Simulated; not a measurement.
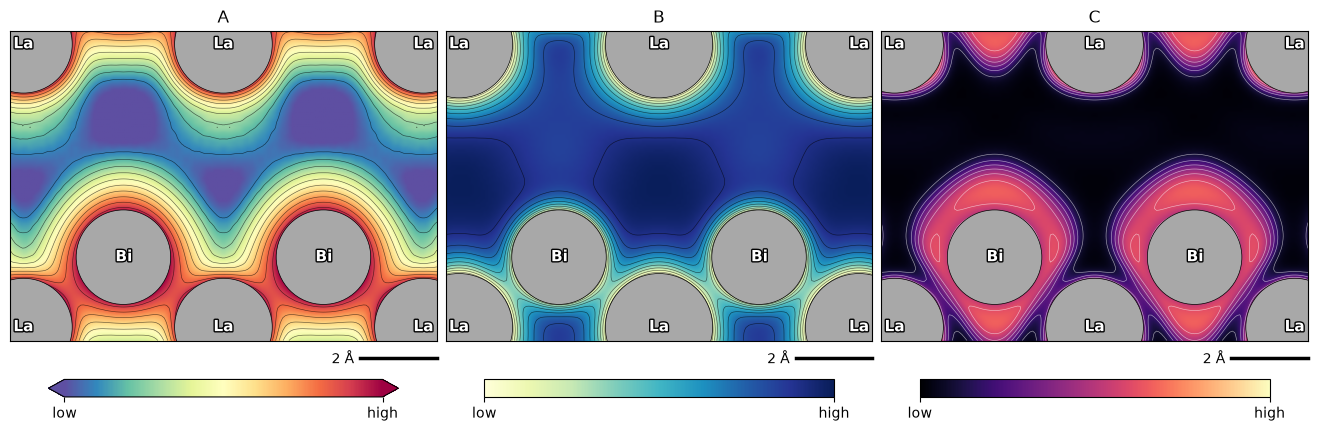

LaBi: 3 fields on the (100) plane of the conventional cell, with unlabelled colour scales. Grey discs cover the atomic cores.

Space group Imm2; started from the zincblende prototype, which need not be the ambient phase; changed on purpose from its base cell (atom 2 (Bi) moved 0.02 A along z).

All numbers below come from DFT r2SCAN, scalar-relativistic, plane waves, PAW.

```
La Bi
1.0
     3.69400    3.69400    0.00000
     3.69400   -3.69400    0.00000
     0.00000    0.00000   -7.38799
La Bi
2 2
Direct
  0.50000 0.50000 0.50000
  0.00000 0.00000 0.00000
  0.50000 0.00000 0.74729
  0.00000 0.50000 0.24729
```

The panels show electron localisation function, electrostatic potential energy of an electron and valence pseudo-density in some order. Assign them.

Panel A: valence pseudo-density. Panel B: electrostatic potential energy of an electron (low next to the atoms, rising into the space between them). Panel C: electron localisation function. From the grid: La–Bi (3.19 Å): the density is about 0.25 e/Å³ at the midpoint; the ELF peaks at about 0.55 in the valence shell of Bi, 1.4 Å from its nucleus, and drops to about 0.25 between the two atoms; no shared electron pair shows on this line.

Cost: the r2SCAN single point behind this (2 atoms in its input) needed 13 s of wall time on 2 threads of Arm Neoverse V1, with a peak memory of 0.64 GiB. Command: `dft run input.yaml --threads 2 --pin off --max-ram 2662MiB --backend cpu --events-out ev --progress --plain --runs-dir out`. The host was shared, and the program was a development build.
